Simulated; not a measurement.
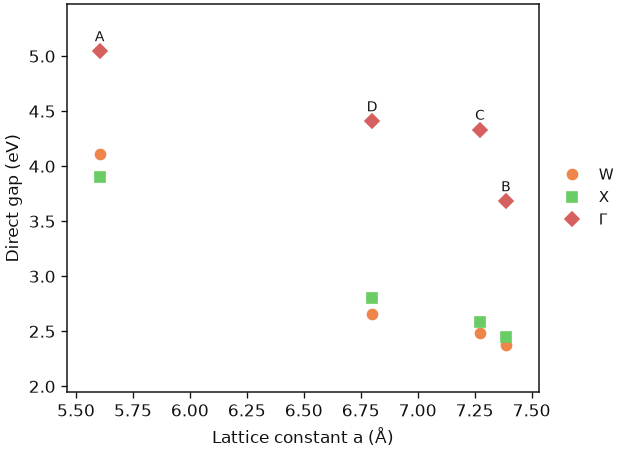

Direct gap at each named k point, for four zincblende crystals against the lattice constant, each in a cell relaxed with r2SCAN. All by the program with PBE0, without spin-orbit coupling, no moments; potentials: built-in PAW set.

Which letter is which compound? They are LaSb, LaAs, LaN and LaBi.

Answer. A is LaN; B is LaBi; C is LaSb; D is LaAs.

How does the value at Γ change from N to Bi?

Answer. LaN 5.04, LaAs 4.41, LaSb 4.33 and LaBi 3.68 eV: it falls by 1.36 eV overall, and LaAs and LaSb lie too close to rank.

| compound | a (Å) | k mesh | W (eV) | X (eV) | Γ (eV) | smallest gap found (eV) |
| --- | --- | --- | --- | --- | --- | --- |
| LaN | 5.605 | 6×6×6 | 4.11 | 3.91 | 5.04 | 2.85 |
| LaAs | 6.800 | 4×4×4 | 2.66 | 2.80 | 4.41 | 2.66 |
| LaSb | 7.274 | 4×4×4 | 2.48 | 2.59 | 4.33 | 2.48 |
| LaBi | 7.388 | 4×4×4 | 2.38 | 2.45 | 3.68 | 2.38 |

The k mesh is thin for exact exchange. The PAW data sets were made with another functional. Spin-orbit coupling is left out, which matters for Bi, La, Sb and As. The usual form of LaN is rocksalt. The usual form of LaAs is rocksalt. The usual form of LaSb is rocksalt. The usual form of LaBi is rocksalt. In LaN the smallest gap is indirect or lies off these points.

Run times: 4 timed runs behind this (PBE0 single point; inputs of 2 atoms) took 47 to 76 s of wall time each, on 2 threads of Arm Neoverse V1 (where recorded). Launch command of the longest: `dft run input.yaml --threads 2 --pin off --max-ram 2211MiB --backend cpu --events-out ev --progress --plain --runs-dir out`. Some hosts were shared, and the program was a development build.
